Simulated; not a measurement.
**Ge: one change and its effect**

System: Ge (8 atoms in the cell).
Method of the first run: DFT PBE, scalar-relativistic, plane waves, PAW, no spin polarisation.

The structure was made by a generator, so it may or may not be a known phase. Text and figures count atoms from 1; the logs count them from 0 in places.

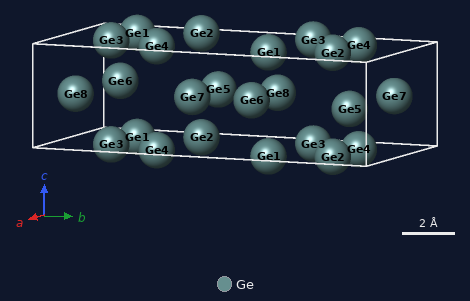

Figure 1. The input geometry (spheres-only view of the cell 2 times as large as that of the calculation, set on its symmetry axes, seen slightly off an axis; atoms are numbered from 1 in the order of the input).

## Input, the first run
```yaml
crystal:
  lattice:
    - [3.4108931, -7.0673263, 0.0]
    - [3.4108931, 7.0673263, 0.0]
    - [0.0, 0.0, 4.0688432]
  atoms:
    - { symbol: Ge, position: [0.148463, 0.483869, 0.0] }
    - { symbol: Ge, position: [0.851537, 0.516131, 0.0] }
    - { symbol: Ge, position: [0.516131, 0.851537, 0.0] }
    - { symbol: Ge, position: [0.483869, 0.148463, 0.0] }
    - { symbol: Ge, position: [0.904429, 0.726635, 0.5] }
    - { symbol: Ge, position: [0.095571, 0.273365, 0.5] }
    - { symbol: Ge, position: [0.273365, 0.095571, 0.5] }
    - { symbol: Ge, position: [0.726635, 0.904429, 0.5] }
basis:
  ecutwfc: 420
kpoints:
  mp_grid: { grid: [6, 6, 10] }
  band_path:
    path:
      - [[0.0, 0.0, 0.0], [-0.5, 0.5, 0.0], [-0.30823257, 0.69176743, 0.0]]
      - [[0.30823257, 0.30823257, 0.0], [0.0, 0.0, 0.0], [0.0, 0.0, 0.5], [0.30823257, 0.30823257, 0.5]]
      - [[-0.30823257, 0.69176743, 0.5], [-0.5, 0.5, 0.5], [-0.5, 0.5, 0.0]]
      - [[0.0, 0.0, 0.0], [0.0, 0.5, 0.0], [0.0, 0.5, 0.5], [0.0, 0.0, 0.5], [-0.5, 0.5, 0.5]]
    npoints: 14
hamiltonian:
  xc: pbe
scf:
  occupations: { method: gaussian, width: 0.1 }
  n_extra_bands: 20
output:
  forces: true
  stress: true
  eigenvalues: true
  populations: true
  dos: { projected: true, de: 0.02, nscf_kmesh: { grid: [8, 8, 12] } }
  bader: true
  write_density: true
  write_potential: true
  elf: true
  volumetric_format: npy
```

Command:
```bash
dft run input.yaml --threads 4 --pin off --max-ram 8192MiB --backend cpu --events-out ev --progress --plain --runs-dir out
```

Hardware: 4 threads of Arm Neoverse V2, 24 GiB of memory available, shared host.

## Output, shortened to warnings, some set-up lines, iterations and results (the first run)
```
Basis set: ecut = 420 eV, 3829 PW (Γ), exchange–correlation on 108×108×60 points (8 copies of the dense FFT grid, shifted against one another)
Symmetry: 8 space group operations
k-points: 78 of 360
Initial density: superposition of atomic densities (neutral atoms: chi_scale 0, normalization atom), corrected by the library's trained network
[...]
SCF iter   1: F=—  HF=-34359.435836 eV  |F-HF|=—  |Δ(HF+E_count)|=         —  Δρ=1.27e-3  dr2=5.21e-3  ethr=1.77e-3  ⟨swp⟩=5.3  Hψ=21396  notcnv=0  defer=167
SCF iter   2: F=—  HF=-34359.433052 eV  |F-HF|=—  |Δ(HF+E_count)|=   2.78e-3  Δρ=1.04e-3  dr2=3.09e-3  ethr=4.65e-6  ⟨swp⟩=2.0  Hψ=9984  notcnv=0  defer=280
SCF iter   3: F=—  HF=-34359.432559 eV  |F-HF|=—  |Δ(HF+E_count)|=   4.93e-4  Δρ=5.57e-4  dr2=1.48e-3  ethr=2.76e-6  ⟨swp⟩=2.0  Hψ=8019  notcnv=0  defer=280
SCF iter   4: F=—  HF=-34359.432581 eV  |F-HF|=—  |Δ(HF+E_count)|=   2.19e-5  Δρ=3.89e-4  dr2=2.16e-4  ethr=1.32e-6  ⟨swp⟩=3.0  Hψ=9353  notcnv=0  defer=280
SCF iter   5: F=—  HF=-34359.432447 eV  |F-HF|=—  |Δ(HF+E_count)|=   1.34e-4  Δρ=7.82e-5  dr2=5.04e-5  ethr=1.93e-7  ⟨swp⟩=2.0  Hψ=9252  notcnv=0  defer=280
SCF iter   6: F=—  HF=-34359.432465 eV  |F-HF|=—  |Δ(HF+E_count)|=   1.78e-5  Δρ=7.72e-5  dr2=1.12e-5  ethr=4.50e-8  ⟨swp⟩=2.1  Hψ=6369  notcnv=0  defer=280
SCF iter   7: F=—  HF=-34359.432465 eV  |F-HF|=—  |Δ(HF+E_count)|=   6.50e-7  Δρ=4.87e-5  dr2=4.74e-6  ethr=1.00e-8  ⟨swp⟩=2.0  Hψ=9262  notcnv=0  defer=280
SCF iter   8: F=—  HF=-34359.432465 eV  |F-HF|=—  |Δ(HF+E_count)|=   3.20e-7  Δρ=1.74e-5  dr2=8.47e-7  ethr=4.23e-9  ⟨swp⟩=2.0  Hψ=9270  notcnv=0  defer=280
SCF iter   9: F=-34359.432465 eV  HF=-34359.432465 eV  |F-HF|=4.58e-8  |Δ(HF+E_count)|=   1.58e-7  Δρ=5.99e-6  dr2=8.17e-8  ethr=8.93e-11  ⟨swp⟩=11.7  Hψ=42991  notcnv=0
SCF 1 converged in 9 iterations: F = -34359.432465 eV  dr2 = 8.17e-8
NSCF: frozen V_eff on 158 k-points
NSCF: frozen V_eff on 147 k-points
SCF converged after 9 iterations
Free energy (F): -34359.432465 eV
Harris-Foulkes:  -34359.432465 eV  (|F-HF|=4.58e-8)
Internal energy: -34359.431813 eV  (E = F + TS)
E sigma→0 (E₀):  -34359.432139 eV
Entropy (-TS):   -0.000652 eV (-0.081 meV/atom)
Fermi energy:    7.623170 eV
--- Per-component energies (eV) ---
  E_band       = -1294.867547
  E_kinetic    = 886.714221
  E_local      = -20489.324703  (includes V_loc(G=0)·N_el)
  E_nonlocal   = 3345.153541
  E_hartree    = 8987.741206
  E_xc         = -602.091181
  E_vxc        = -513.459621  (∫ρ·V_xc dr)
  E_paw        = -16156.743708  (= ΣΔE_a)
  E_vpaw       = -2499.401579  (= ΣTr[D̂ρ^β])
  E_aug_tail   = 0.002299  (compensation charges beyond the density's cutoff)
  E_ewald      = -10330.883489
  E_smearing   = -0.000652  (= −TS)
  E_closure    = -0.000000  (closes the sum)
  Σ components = -34359.432465   (vs F -34359.432465, Δ=0.00e0)
--- Forces (eV/Å), atoms counted from 1 ---
  atom   1  Ge    -0.00013116    -0.00099515     0.00000000
  atom   2  Ge     0.00013116     0.00099515     0.00000000
  atom   3  Ge     0.00013116    -0.00099515     0.00000000
  atom   4  Ge    -0.00013116     0.00099515     0.00000000
  atom   5  Ge    -0.00061736    -0.00154277     0.00000000
  atom   6  Ge     0.00061736     0.00154277     0.00000000
  atom   7  Ge     0.00061736    -0.00154277     0.00000000
  atom   8  Ge    -0.00061736     0.00154277     0.00000000
  max |Σ_I F_I| component: 0.00e0 eV/Å
--- Stress (GPa, compression-positive) ---
       -0.000895       0.000000       0.000000
        0.000000      -0.007580       0.000000
        0.000000       0.000000       0.001628
  P = ⅓ Tr σ = -0.0023 GPa (-0.023 kbar)
--- Löwdin populations: 8 sites ---
  site symbol       q [e]
     0     Ge     13.9792
     1     Ge     13.9792
     2     Ge     13.9792
     3     Ge     13.9792
     4     Ge     13.9793
     5     Ge     13.9793
     6     Ge     13.9793
     7     Ge     13.9793
  spilling = 0.001479 (of n_electrons = 112.000000)
--- Bader charges: 8 sites ---
  site symbol  charge [e]  shift [e]
     0     Ge      0.0036     0.0000
     1     Ge      0.0036     0.0000
     2     Ge      0.0036     0.0000
     3     Ge      0.0036     0.0000
     4     Ge     -0.0036     0.0000
     5     Ge     -0.0036     0.0000
     6     Ge     -0.0036     0.0000
     7     Ge     -0.0036     0.0000
  estimated error of the sums over rays = 7.9e-5 e
```

The input of the second run differs as follows (lines with − go, lines with + come):
```diff
-  xc: pbe
+  xc: lda
```

What does this change do to the results?

The total energies belong to different methods, so their difference says nothing on which is more stable or more accurate. The pressure goes from 0.00 to −4.29 GPa. The largest force goes from 0.002 to 0.058 eV/Å. The functional changes from PBE to LDA. Along LDA, PBEsol, PBE and RPBE the binding weakens and the preferred volume grows, so the same cell is under more pressure with the later ones. The SCF takes 10 iterations against 9.

## Output, shortened to warnings, some set-up lines, iterations and results (the second run)
```
Basis set: ecut = 420 eV, 3829 PW (Γ)
Symmetry: 8 space group operations
k-points: 78 of 360
Initial density: superposition of atomic densities (neutral atoms: chi_scale 0, normalization atom), corrected by the library's trained network
[...]
SCF iter   1: F=—  HF=-33725.076717 eV  |F-HF|=—  |Δ(HF+E_count)|=         —  Δρ=4.63e-3  dr2=2.06e-2  ethr=1.77e-3  ⟨swp⟩=5.4  Hψ=21505  notcnv=0  defer=141
SCF iter   2: F=—  HF=-33725.068104 eV  |F-HF|=—  |Δ(HF+E_count)|=   8.61e-3  Δρ=2.77e-3  dr2=8.67e-3  ethr=1.84e-5  ⟨swp⟩=1.0  Hψ=6864  notcnv=0  defer=229
SCF iter   3: F=—  HF=-33725.066469 eV  |F-HF|=—  |Δ(HF+E_count)|=   1.63e-3  Δρ=4.57e-4  dr2=6.25e-4  ethr=7.74e-6  ⟨swp⟩=3.0  Hψ=9486  notcnv=0  defer=229
SCF iter   4: F=—  HF=-33725.066455 eV  |F-HF|=—  |Δ(HF+E_count)|=   1.42e-5  Δρ=2.48e-4  dr2=1.71e-4  ethr=5.58e-7  ⟨swp⟩=2.0  Hψ=9257  notcnv=0  defer=229
SCF iter   5: F=—  HF=-33725.066337 eV  |F-HF|=—  |Δ(HF+E_count)|=   1.18e-4  Δρ=1.34e-4  dr2=7.47e-5  ethr=1.53e-7  ⟨swp⟩=2.0  Hψ=9258  notcnv=0  defer=229
SCF iter   6: F=—  HF=-33725.066334 eV  |F-HF|=—  |Δ(HF+E_count)|=   2.76e-6  Δρ=5.05e-5  dr2=2.04e-5  ethr=6.67e-8  ⟨swp⟩=2.0  Hψ=8515  notcnv=0  defer=229
SCF iter   7: F=—  HF=-33725.066333 eV  |F-HF|=—  |Δ(HF+E_count)|=   8.57e-7  Δρ=5.98e-5  dr2=6.30e-6  ethr=1.82e-8  ⟨swp⟩=2.0  Hψ=9265  notcnv=0  defer=229
SCF iter   8: F=—  HF=-33725.066330 eV  |F-HF|=—  |Δ(HF+E_count)|=   3.63e-6  Δρ=1.98e-5  dr2=9.10e-7  ethr=5.62e-9  ⟨swp⟩=2.0  Hψ=9266  notcnv=0  defer=229
SCF iter   9: F=—  HF=-33725.066330 eV  |F-HF|=—  |Δ(HF+E_count)|=   1.83e-7  Δρ=8.23e-6  dr2=1.56e-7  ethr=8.13e-10  ⟨swp⟩=3.0  Hψ=9482  notcnv=0  defer=229
SCF iter  10: F=-33725.066330 eV  HF=-33725.066330 eV  |F-HF|=3.07e-9  |Δ(HF+E_count)|=   7.73e-8  Δρ=1.16e-6  dr2=5.80e-9  ethr=8.93e-11  ⟨swp⟩=12.6  Hψ=38187  notcnv=0
SCF 1 converged in 10 iterations: F = -33725.066330 eV  dr2 = 5.80e-9
NSCF: frozen V_eff on 158 k-points
NSCF: frozen V_eff on 147 k-points
SCF converged after 10 iterations
Free energy (F): -33725.066330 eV
Harris-Foulkes:  -33725.066330 eV  (|F-HF|=3.07e-9)
Internal energy: -33725.064992 eV  (E = F + TS)
E sigma→0 (E₀):  -33725.065661 eV
Entropy (-TS):   -0.001337 eV (-0.167 meV/atom)
Fermi energy:    7.265502 eV
--- Per-component energies (eV) ---
  E_band       = -1340.748239
  E_kinetic    = 889.999461
  E_local      = -20531.897717  (includes V_loc(G=0)·N_el)
  E_nonlocal   = 3368.561975
  E_hartree    = 8990.359751
  E_xc         = -599.035750
  E_vxc        = -517.617814  (∫ρ·V_xc dr)
  E_paw        = -15527.437962  (= ΣΔE_a)
  E_vpaw       = -2530.507774  (= ΣTr[D̂ρ^β])
  E_aug_tail   = 0.002129  (compensation charges beyond the density's cutoff)
  E_ewald      = -10330.883489
  E_core_change = 15.266610  (= ΣΔE_core)
  E_smearing   = -0.001337  (= −TS)
  E_closure    = 0.000000  (closes the sum)
  Σ components = -33725.066330   (vs F -33725.066330, Δ=0.00e0)
--- Forces (eV/Å), atoms counted from 1 ---
  atom   1  Ge    -0.03218786     0.01493239     0.00000000
  atom   2  Ge     0.03218786    -0.01493239     0.00000000
  atom   3  Ge     0.03218786     0.01493239     0.00000000
  atom   4  Ge    -0.03218786    -0.01493239     0.00000000
  atom   5  Ge     0.05795906     0.00230389     0.00000000
  atom   6  Ge    -0.05795906    -0.00230389     0.00000000
  atom   7  Ge    -0.05795906     0.00230389     0.00000000
  atom   8  Ge     0.05795906    -0.00230389     0.00000000
  max |Σ_I F_I| component: 2.78e-17 eV/Å
--- Stress (GPa, compression-positive) ---
       -4.234888       0.000000       0.000000
        0.000000      -4.277298       0.000000
        0.000000       0.000000      -4.360739
  P = ⅓ Tr σ = -4.2910 GPa (-42.910 kbar)
--- Löwdin populations: 8 sites ---
  site symbol       q [e]
     0     Ge     13.9808
     1     Ge     13.9808
     2     Ge     13.9808
     3     Ge     13.9808
     4     Ge     13.9798
     5     Ge     13.9798
     6     Ge     13.9798
     7     Ge     13.9798
  spilling = 0.001407 (of n_electrons = 112.000000)
--- Bader charges: 8 sites ---
  site symbol  charge [e]  shift [e]
     0     Ge      0.0028     0.0000
     1     Ge      0.0028     0.0000
     2     Ge      0.0028     0.0000
     3     Ge      0.0028     0.0000
     4     Ge     -0.0028     0.0000
     5     Ge     -0.0028     0.0000
     6     Ge     -0.0028     0.0000
     7     Ge     -0.0028     0.0000
  estimated error of the sums over rays = 7.5e-5 e
```

## The two runs side by side

```tsv
quantity	the first run	the second run
outcome	converged	converged
free energy per atom (eV)	−4294.9291	−4215.6333
pressure (GPa)	0.00	−4.29
largest force (eV/Å)	0.002	0.058
SCF iterations	9	10
irreducible k-points	78	78
plane waves at Γ	3829	3829
wall time (shared host)	74 s	72 s
```
